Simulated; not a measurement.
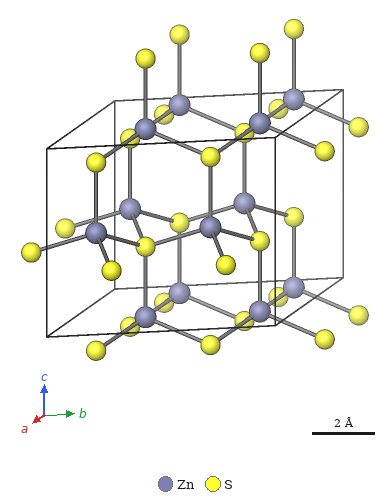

Starting frame of a dynamics run of a 16-atom cell of ZnS (built on the wurtzite type). Style: ball-and-stick. Shown: the simulation cell, slightly off an axis. Bonds to atoms that aren't drawn are left out.

Level of theory: DFT, PBE, plane waves, PAW.

Input
```yaml
crystal:
  lattice:
    - [7.6109016412, -1.0e-10, 0.0]
    - [-3.8054508205, 6.591234167, 0.0]
    - [0.0, 0.0, 6.2439930788]
  atoms:
    - { symbol: Zn, position: [0.1666666667, 0.3333333333, 0.0003381272] }
    - { symbol: Zn, position: [0.3333333333, 0.1666666667, 0.5003381272] }
    - { symbol: S, position: [0.1666666667, 0.3333333333, 0.3746618728] }
    - { symbol: S, position: [0.3333333333, 0.1666666667, 0.8746618728] }
    - { symbol: Zn, position: [0.1666666667, 0.8333333333, 0.0003381272] }
    - { symbol: Zn, position: [0.3333333333, 0.6666666667, 0.5003381272] }
    - { symbol: S, position: [0.1666666667, 0.8333333333, 0.3746618728] }
    - { symbol: S, position: [0.3333333333, 0.6666666667, 0.8746618728] }
    - { symbol: Zn, position: [0.6666666667, 0.3333333333, 0.0003381272] }
    - { symbol: Zn, position: [0.8333333333, 0.1666666667, 0.5003381272] }
    - { symbol: S, position: [0.6666666667, 0.3333333333, 0.3746618728] }
    - { symbol: S, position: [0.8333333333, 0.1666666667, 0.8746618728] }
    - { symbol: Zn, position: [0.6666666667, 0.8333333333, 0.0003381272] }
    - { symbol: Zn, position: [0.8333333333, 0.6666666667, 0.5003381272] }
    - { symbol: S, position: [0.6666666667, 0.8333333333, 0.3746618728] }
    - { symbol: S, position: [0.8333333333, 0.6666666667, 0.8746618728] }
kpoints:
  mp_grid: { grid: [3, 3, 2] }
hamiltonian:
  xc: pbe
scf:
  occupations: { method: fermi_dirac, width: 0.026 }
md:
  ensemble: npt_langevin
  temperature: 300
  timestep: 3.0
  n_steps: 30
  initial_velocities: maxwell_boltzmann
  seed: 8129
```

Run as
```bash
dft run input.yaml --threads 4 --pin off --max-ram 3686MiB --backend cpu --events-out ev --progress --plain --runs-dir out
```

Q: Predict how the run goes.

A: Over the second half the temperature averages 203 K (spread ±17 K). That is still far from the set 300 K: the thermostat hasn't settled it within this run. The potential energy still changes at the end, so equilibrium isn't shown. The potential energy in the second half lies on average 23.1 meV per atom above the first frame. The mean pressure there is −1.4 GPa. The volume ends +7.1 % from the start. Root-mean-square distances from the starting positions over the second half, with the common drift of all atoms taken out: Zn 0.13 Å, S 0.10 Å. The run lasts only 90 fs, too short to tell vibration from diffusion.

Along the run (each row but the first and the last is the mean over the interval that it begins):

```csv
time (fs),potential energy (meV/atom),T (K),p (GPa)
0.0,0.0,281,2.4
15.0,18.8,162,2.1
30.0,22.9,162,0.8
45.0,19.1,205,-0.6
60.0,22.0,191,-1.6
75.0,26.8,207,-2.0
90.0,29.2,235,-2.1
```

The paths of the atoms, magnified 3 times:

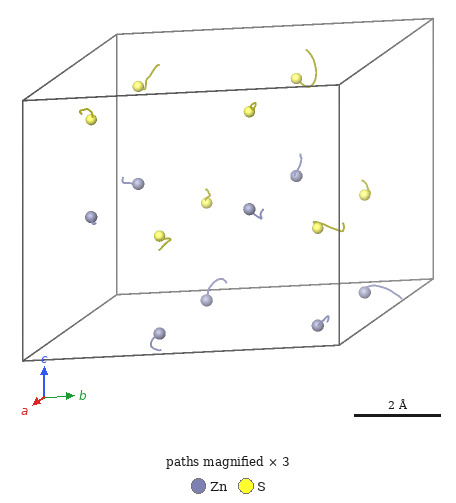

Cost: a run of the PBE dynamics calculation behind this (16 atoms in its input) took 6.8 min on 4 threads of Arm Neoverse N1, with a peak memory of 1.2 GiB. The host was shared, and the program was a development build.
